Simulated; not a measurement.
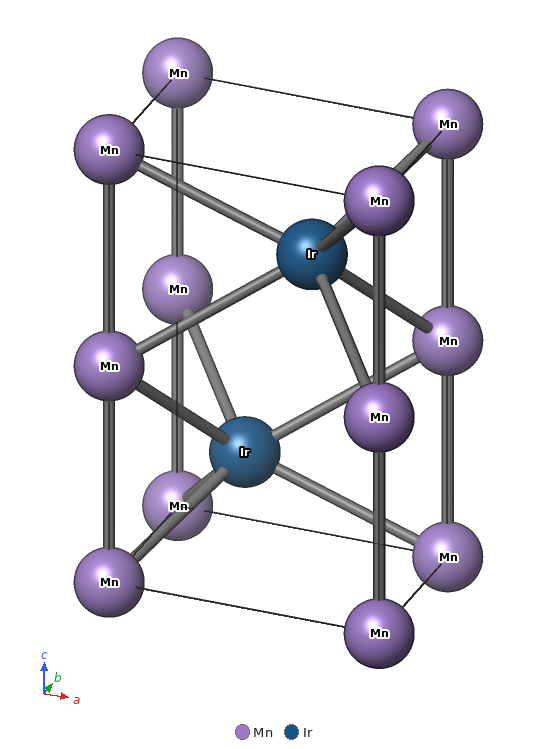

Ball-and-stick representation of a periodic structure, projected slightly off an axis. Lines trace the edges of the conventional unit cell. Cell: a = 3.85 Å, b = 3.85 Å, c = 4.77 Å, α = 90.00°, β = 90.00°, γ = 120.00°.

The cell started as a random cell made by a generator, so it need not be a real form of the compound. Earlier steps of the study may have refined or changed the cell and positions. The program was used for an electronic-structure calculation on it.

**Give a description of the structure.**

The formula is MnIr. Space group P-3m1 (No. 164), lattice primitive hexagonal. In the cell are 2 Mn, 2 Ir, which makes 2 formula units. Each Mn has six Ir and two Mn in a distorted cubic arrangement (about 2.5 to 2.6 Å to Ir, 2.4 Å to Mn). Each Ir has six Mn at about 2.5 to 2.6 Å. Some metal-metal contacts may not be counted. The bonds build a three-dimensional framework.

Calculation details: unnamed code, DFT PBE, scalar-relativistic, plane waves, PAW; wavefunction cutoff 420 eV, a 12×12×10 mesh of k-points, Gaussian smearing of 0.1 eV, collinear spins.

**Which atoms carry magnetic moments in this run, and how do they order?**

The state reached is ferrimagnetic. Sizes: Mn 2.2 to 2.8 μB; net moment 0.7 μB in the run's cell of 4 atoms.

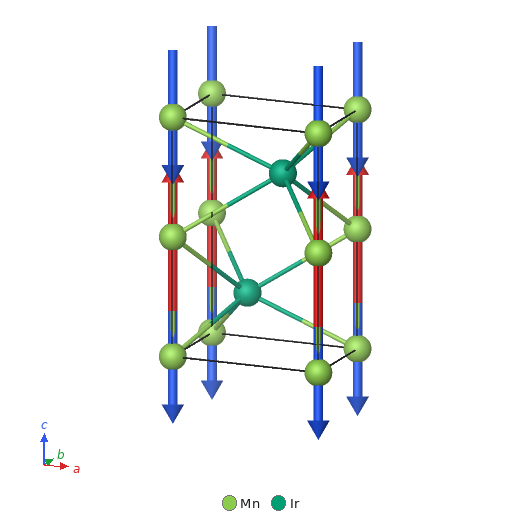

Site moments above 0.25 μB as arrows, small induced ones on non-metal atoms left out (red along the largest or up, blue against, purple across). The run's cell of 4 atoms is drawn.

**Is it conducting or gapped at this level?**

No gap: in this calculation bands cross the Fermi level.

**Give the Bader charge of each element.**

Mn +0.61 to +0.65 e; Ir -0.63 e.

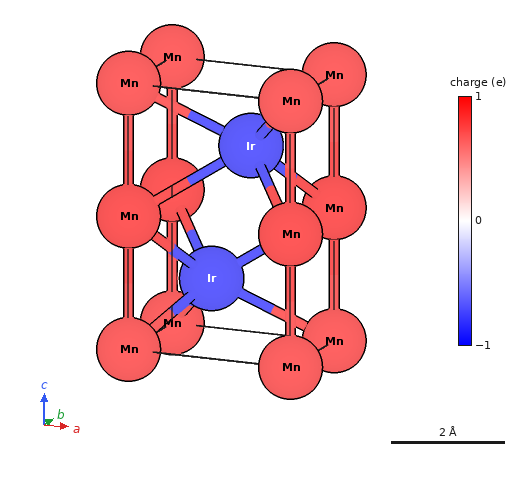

The atoms coloured by those charges. The run's cell of 4 atoms is drawn.

**Has the structure come to rest?**

Yes. All forces vanish to within 0.01 eV/Å. The pressure is 0.0 GPa, close to zero.

The run behind this (4 atoms in its input, 2 SCF iterations) took 76 s of wall time on one thread of Intel Xeon 6975P-C (Granite Rapids), with a peak memory of 0.86 GiB. Command: `dft run input.yaml --threads 1 --pin off --max-ram 2560MiB --backend cpu --events-out ev --progress --plain --runs-dir out`. The host was shared, so the time is rough. The program was a development build.
